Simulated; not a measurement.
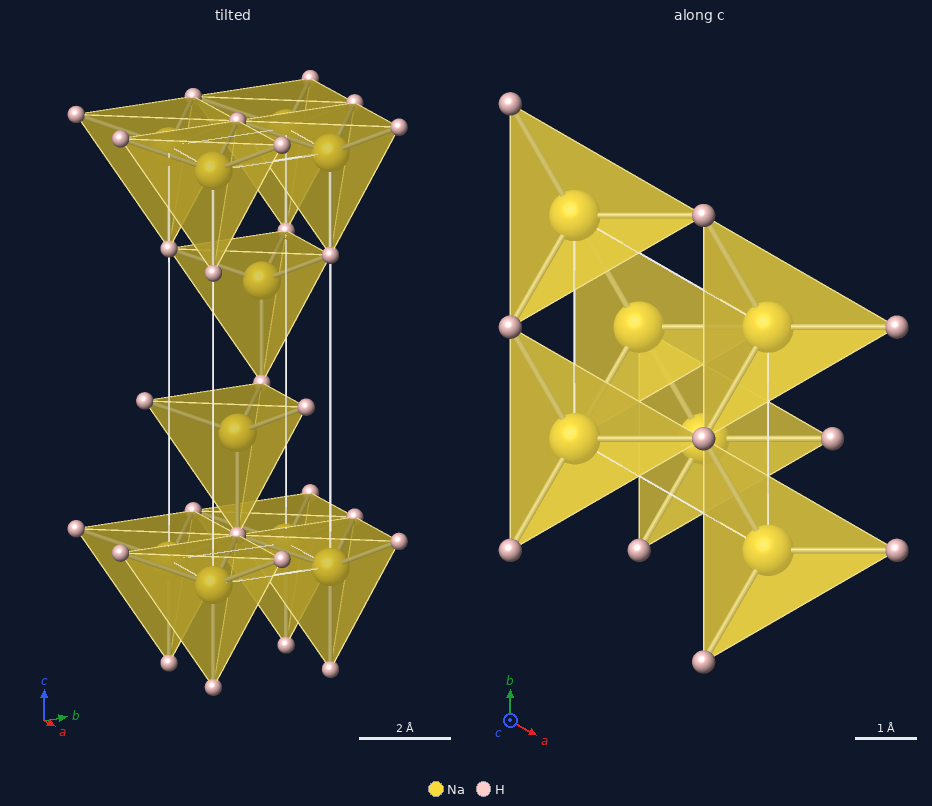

A polyhedral rendering, viewed slightly off an axis and along the c axis. The box is the conventional unit cell; atoms on or close to its faces, edges and corners are drawn wherever they repeat. Some neighbours outside the box are added.

NaH, space group R3m (No. 160), a = 3.673 Å, b = 3.673 Å, c = 9.226 Å, α = 90.00°, β = 90.00°, γ = 120.00°. Provenance: a structure type filled with these elements by a generator (whether the compound takes this form wasn't checked). The cell was then strained or its atoms displaced on purpose. It was run through an electronic-structure code as a DFT input.

This one geometry was computed with an electronic-structure code (DFT, plane waves, PAW) at three levels of theory: PBE, r2SCAN and HSE06. It was relaxed with r2SCAN and then strained.

**How does the band gap change with the level of theory?**

PBE: a gap of 3.47 eV, indirect; r2SCAN: a gap of 3.91 eV, indirect; HSE06: a gap of 4.47 eV, indirect.

**Collect the results in a table.**

| level | cutoff (eV) | k-mesh of the run's cell | gap (eV) | pressure (GPa) |
| --- | --- | --- | --- | --- |
| PBE | 420 | 8×8×8 | 3.47 | -0.2 |
| r2SCAN | 500 | 8×8×8 | 3.91 | -0.4 |
| HSE06 | 420 | 6×6×6 | 4.47 | -0.4 |

Gaps are taken on the k-mesh, the band path or extra points of each run.

Wall-clock times with 2 atoms in the input: PBE single point, 0.58 s; r2SCAN single point, 1.1 s; HSE06 single point, 9.2 s. They ran on 4 threads of Intel Xeon 6975P-C (Granite Rapids). Launch command: `dft run input.yaml --threads 4 --pin off --max-ram 3686MiB --backend cpu --events-out ev --progress --plain --runs-dir out`. This isn't a like-for-like benchmark. The hosts were shared, and the program was a development build.
